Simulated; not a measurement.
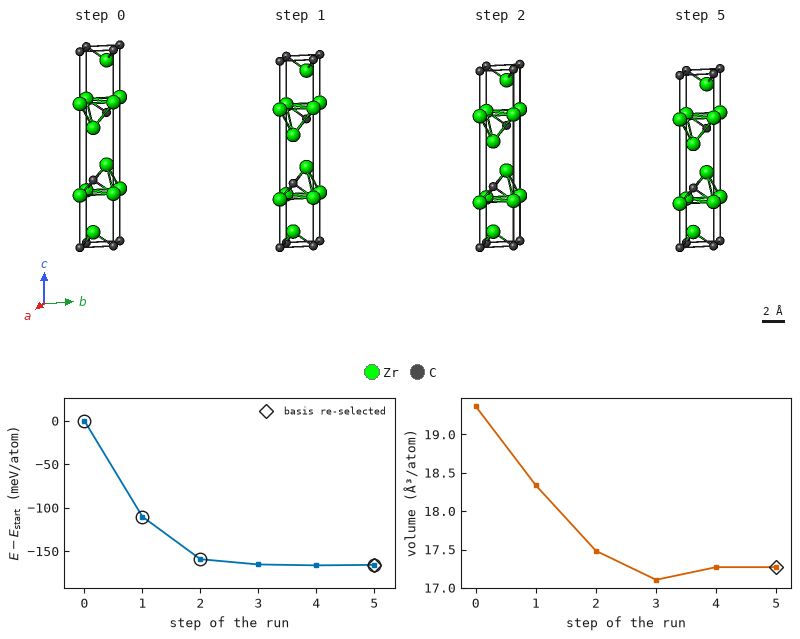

Frames of a relaxation of solid Zr$_{2}$C (a generated structure, set up in R-3m) (coarse preliminary run), marked on the history of the run. Style: ball-and-stick. Shown: the conventional cell (3 times the calculation's cell), slightly off an axis. Lengths and directions refer to the drawn axes.

Level of theory: DFT PBE, scalar-relativistic, plane waves, PAW.

Input file:
```yaml
crystal:
  lattice:
    - [1.65338778, 0.95458388, 6.13505778]
    - [-1.65338778, 0.95458388, 6.13505778]
    - [0.0, -1.90916776, 6.13505778]
  atoms:
    - { symbol: Zr, position: [0.26646999, 0.26646999, 0.26646999] }
    - { symbol: Zr, position: [0.73353001, 0.73353001, 0.73353001] }
    - { symbol: C, position: [0.0, 0.0, 0.0] }
basis:
  ecutwfc: 420
kpoints:
  mp_grid: { grid: [6, 6, 6] }
hamiltonian:
  xc: pbe
scf:
  occupations: { method: gaussian, width: 0.1 }
  lower_state_search: "off"
output:
  forces: true
  stress: true
  eigenvalues: true
relax:
  adjacent_minimum: "off"
  f_tol: 0.04
  max_steps: 70
  cell: { stress_tol: 0.4 }
```

Command:
```bash
dft run input.yaml --threads 1 --pin off --max-ram 2048MiB --backend cpu --events-out ev --progress --plain --runs-dir out
```

**What happens along the run?**

After 4 accepted moves (5 points after the start) the energy has fallen by 166 meV per atom. The largest force component goes from 1.2 to 0.011 eV/Å. The pressure goes from −0.89 to 0.12 GPa. At 1 point the geometry stayed and the basis and grid were re-selected for the new cell (energy shift of 0.5 meV per atom at most each time). The largest moves relative to the cell, 0.18 Å, are those of Zr1 and Zr2. Zr2 goes along +c. C stays in place. The drawn cell changes as follows: a = b 3.307 → 3.330 Å (+0.7 %), c 18.405 → 16.183 Å (−12.1 %); the volume changes by −10.8 %. Among the contacts that change: Zr1–Zr2 4.140 → 3.458 Å, Zr1–Zr2 (another image) 3.115 → 3.170 Å, Zr1–C3 2.271 → 2.299 Å, Zr1–Zr1 3.307 → 3.330 Å. The space group stays R-3m (No. 166). Energy changes below include the shifts from bases selected anew. From step 0 to 1: Zr atoms move most (0.13 Å), volume −5.3 %, energy −110 meV per atom. From step 1 to 2: Zr atoms move most (0.06 Å), volume −4.7 %, energy −48.9 meV per atom. From step 2 to 5: volume −1.2 %, energy −6.6 meV per atom.

```
step  E − E(0), meV/atom  largest force component, eV/Å  pressure, GPa  volume, Å³/atom                      note
   0                0.00                         1.1921          -0.89           19.366                          
   1             -110.19                         0.0249          -4.22           18.336                          
   2             -159.07                         0.2147          -1.50           17.482                          
   3             -165.11                         0.0802           0.89           17.105                          
   4             -166.14                         0.0110           0.17           17.270                          
   5             -165.62                         0.0111           0.12           17.270  same geometry, new basis
```

Time and hardware: the PBE cell relaxation behind this (3 atoms in its input) took 6.8 s of wall time on one thread of Intel Xeon 6975P-C (Granite Rapids), with a peak memory of 0.43 GiB. The host was shared, so the time is rough. The program was a development build.
